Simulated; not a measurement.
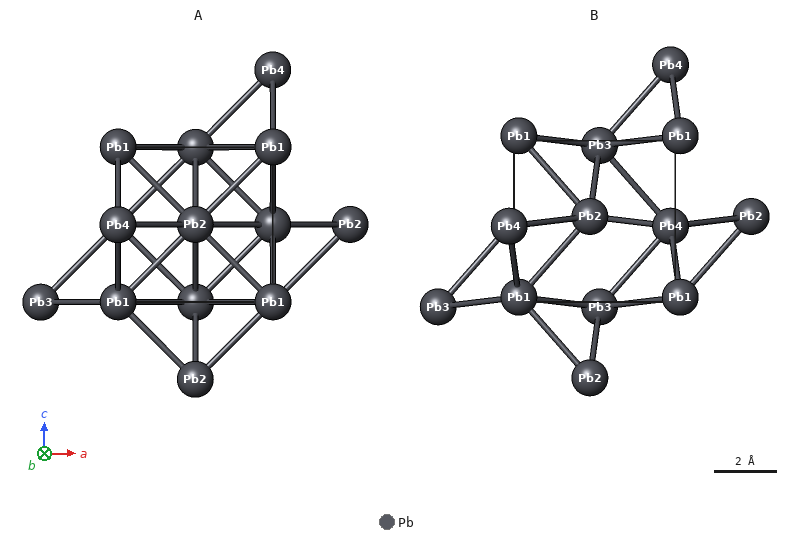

Two geometries of solid Pb (built on the N_198 type), drawn at one scale. One is the start of a relaxation, the other its converged end. A ball-and-stick model of the cell of the calculation, seen along the b axis.

These are results of DFT PBE, scalar-relativistic, plane waves, PAW, not measurements. Set-up: plane-wave cutoff 420 eV; k-point mesh 10 × 10 × 10; occupations gaussian; smearing width 0.1 eV; no spin polarisation; cell and atoms relaxed; force threshold 0.01 eV/Å; at most 80 steps.

Q: Which one is relaxed?

A: Structure A is the relaxed one. Case: N type (P2_13, No. 198). The largest moves relative to the cell, 0.25 Å, are those of Pb1, Pb2, Pb3 and Pb4. Pb3 goes along [−1 1 1]. The drawn cell changes as follows: a = b = c 5.245 → 5.034 Å (−4.0 %); the volume changes by −11.6 %. Among the contacts that change: Pb1–Pb2 3.950 → 3.567 Å, Pb1–Pb2 (another image) 3.508 → 3.552 Å. Among the angles between lasting bonds that change: Pb2–Pb1–Pb3 68.5° → 60.3°, Pb2–Pb1–Pb4 128.2° → 120.3°, Pb2–Pb1–Pb2 96.8° → 90.2°. The space group, which depends on the tolerance, stays P2_13 (No. 198). After 3 accepted moves (4 points after the start) the energy has fallen by 0.287 eV per cell of the calculation. The largest force component goes from 0.069 to 0.0065 eV/Å. The pressure goes from −3.05 to 0.02 GPa. The SCF was repeated once at an unchanged geometry on a basis and grid sized afresh for the cell, which shifted the energy by 1.8 meV per cell of the calculation at most. The run took about 110 core-seconds on a shared host.
